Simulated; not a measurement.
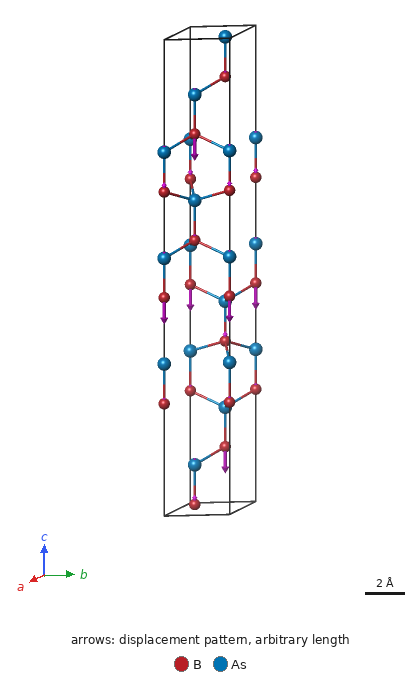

One vibrational mode of crystalline BAs (a generated structure) at the zone centre. Displacements are drawn as purple arrows; their common scale and sign are arbitrary. Style: ball-and-stick. Shown: the conventional cell (3 times the calculation's cell), slightly off an axis. Lengths and directions refer to the drawn axes.

The calculation used DFT PBE, scalar-relativistic, plane waves, PAW. (plane-wave cutoff 420 eV; k-point mesh 12 × 12 × 12; occupations fixed; no spin polarisation)

Frequencies are those without the non-analytic (LO–TO) term.

> Give the symmetry, activity and frequency of this mode.

This is the A₁ mode at 690 cm⁻¹, the highest optical level, infrared- and Raman-active by symmetry. All motion is along c; it stretches short As–B bonds (2.08 Å); the kinetic energy is shared as B 95 %, As 5 %. Its infrared intensity is 0.34 (D/Å)²/amu.

The PBE phonon run behind this took 26 min of wall time on 4 threads of Arm Neoverse V1, with a peak memory of 5.5 GiB. The host was shared, and the program was a development build.
